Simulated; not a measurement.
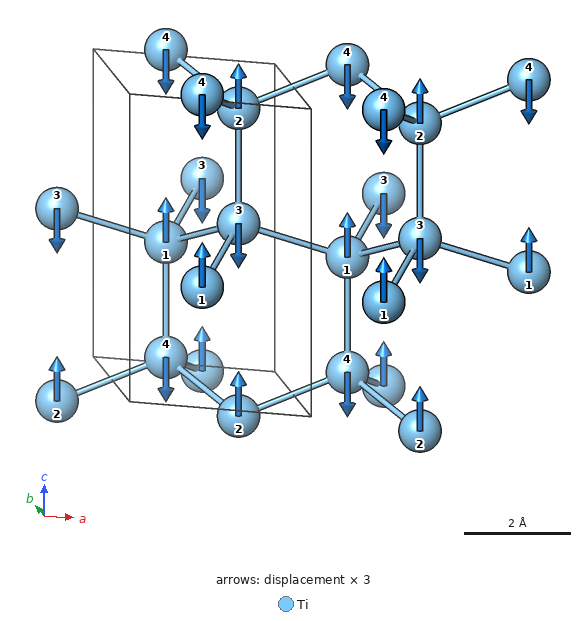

A relaxation of a crystal of Ti (built on the lonsdaleite_194 type) (coarse preliminary run). The starting structure is drawn; blue arrows show the displacements (the part carried along by the change of the cell is left out), magnified 3 times.

Style: ball-and-stick. Shown: the cell of the calculation, repeated 2 × 1 × 1 with one cell outlined, slightly off an axis.

Case: lonsdaleite type (P6_3/mmc, No. 194).

The calculation used DFT r2SCAN, scalar-relativistic, plane waves, PAW. Set-up: plane-wave cutoff 500 eV; k-point mesh 6 × 6 × 4; occupations gaussian; smearing width 0.1 eV; no spin polarisation; cell and atoms relaxed; force threshold 0.04 eV/Å; at most 70 steps.

> What happened in the run?

The energy falls by 1129 meV per atom in 10 accepted moves (14 points after the start). Largest force component: 0.16 eV/Å at the start, 0.014 eV/Å at the end. The pressure goes from 9.73 to 0.08 GPa. The line search rejected the trial steps at points 7, 9 of the run, counted from 0. At 2 points the geometry stayed and the basis and grid were re-selected for the new cell (energy shift of 25.3 meV per atom at most each time). The largest moves relative to the cell, 0.30 Å, are those of Ti1, Ti2, Ti3 and Ti4. Ti3 goes along −c. The volume changes by +37.2 %, with a = b 3.646 → 4.807 Å (+31.8 %), c 6.016 → 4.749 Å (−21.1 %). Among the contacts that change: Ti1–Ti4 3.760 → 2.376 Å, Ti1–Ti3 2.235 → 2.775 Å, Ti1–Ti4 (another image) 2.256 → 2.373 Å. New near contacts form: Ti1–Ti4 (3.76 → 2.38 Å), Ti2–Ti3 (3.76 → 2.38 Å). The space group (tolerance 0.01 Å) goes from P6_3/mmc (No. 194) to P6/mmm (No. 191).

The r2SCAN cell relaxation behind this (4 atoms in its input) needed 2.1 min on one thread (processor not recorded). The program was a development build.
